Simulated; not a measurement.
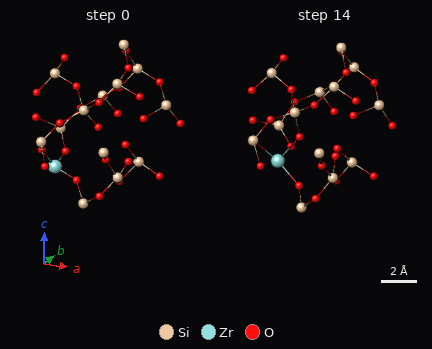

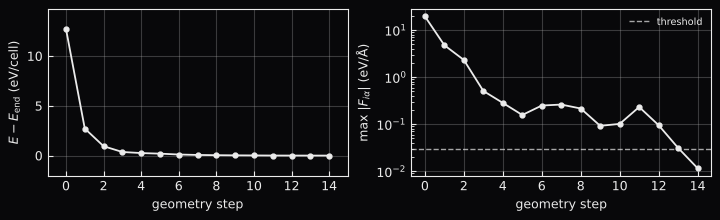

First and last geometry of a relaxation of a defect cell of composition Si22ZrO48, with the history of the run. Style: ball-and-stick. Shown: the atoms within 5.0 Å of the atom that moves most (axes of the cell of the calculation (origin shifted)), slightly off an axis.

These are results of DFT, PBEsol, PAW, plane waves, not measurements. (plane-wave cutoff 420 eV; k-point mesh 1 × 1 × 1; mesh shifted by (0.25, 0.25, 0.25); collinear spin; atoms relaxed in a fixed cell; force threshold 0.03 eV/Å; at most 80 steps)

### Did the run converge, and what did it change?

It converged. An O atom moves most: 1.03 Å along [−2 −2 −1]. Largest moves by element: O 1.03 Å, Zr 0.52 Å, Si 0.35 Å. The cell stays as it was. Among the contacts that change: O–Zr 3.639 → 2.413 Å, O–Zr 1.602 → 1.989 Å, O–Zr 1.592 → 1.927 Å, O–Zr 1.620 → 1.938 Å. New near contacts form, among them: O–Zr (3.64 → 2.41 Å). Among the angles between lasting bonds that change: Si–O–Si 143.4° → 122.1°, Si–O–Zr 144.0° → 125.2°, Si–O–Si 144.5° → 161.6°. Over 14 geometry steps the energy falls by 12.720 eV per cell of the calculation. Largest force component: 19 eV/Å at the start, 0.012 eV/Å at the end. Cost: 17 s on 1 × NVIDIA GB200 with 8 threads of Arm Neoverse-V2, peak memory 1.9 GiB.

```csv
step,"E − E(0), meV/atom","largest force component, eV/Å"
0,0.00,19.4904
1,-140.91,4.7527
2,-165.89,2.3130
3,-174.09,0.5079
4,-175.58,0.2833
5,-176.43,0.1568
6,-177.65,0.2488
7,-178.27,0.2610
8,-178.60,0.2152
9,-178.82,0.0923
10,-178.95,0.1014
11,-179.08,0.2317
12,-179.14,0.0950
13,-179.15,0.0313
14,-179.16,0.0116
```
